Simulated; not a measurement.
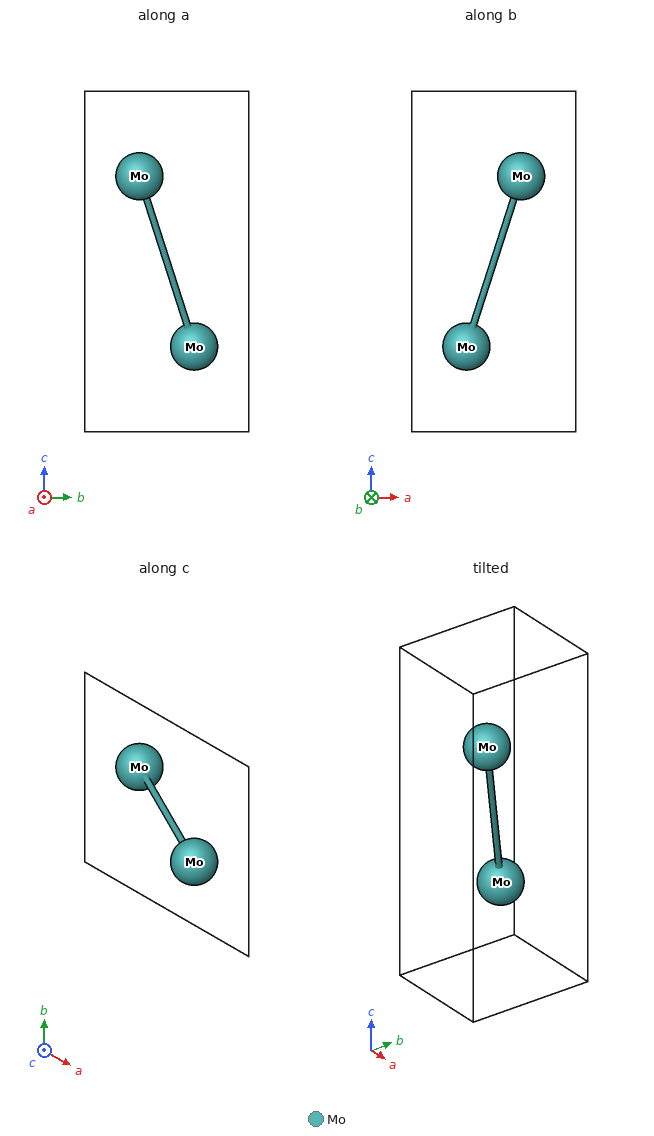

Drawn in the ball-and-stick manner and seen along the a axis, along the b axis, along the c axis and slightly off an axis. The conventional unit cell is outlined; an atom on or near a face, edge or corner is repeated at each equivalent position.

Lattice parameters: a = 2.7014 Å, b = 2.7014 Å, c = 4.8526 Å, α = 90.000°, β = 90.000°, γ = 120.000°.

Reconstruct the structure as a CIF with its space group and independent sites.

```cif
data_structure
_symmetry_space_group_name_H-M 'P 63/m m c'
_symmetry_Int_Tables_number 194
_cell_length_a 2.7014
_cell_length_b 2.7014
_cell_length_c 4.8526
_cell_angle_alpha 90.000
_cell_angle_beta 90.000
_cell_angle_gamma 120.000
_cell_volume 30.67
loop_
_atom_site_label
_atom_site_type_symbol
_atom_site_symmetry_multiplicity
_atom_site_Wyckoff_symbol
_atom_site_fract_x
_atom_site_fract_y
_atom_site_fract_z
_atom_site_occupancy
Mo1 Mo 2 c 0.3333 0.6667 0.2500 1
```

Its origin is a structure type filled with this element by a generator (whether the element takes this form wasn't checked). Earlier steps of the study may have refined or changed the cell and positions. It was run through an electronic-structure code as a DFT input.

At this level of theory the cell isn't at rest (compressed, at 11 GPa), so its distances can differ from those at equilibrium, the more so the softer the solid.

Cost: the r2SCAN equation of state behind this (2 atoms in its input) took 9.2 s on one thread of Intel Xeon Platinum 8259CL (Skylake/Cascade Lake). Launch command: `dft run input.yaml --threads 1 --pin off --max-ram 3584MiB --backend cpu --events-out ev --progress --plain --runs-dir out`. The host was shared with other jobs. The program was a development build.
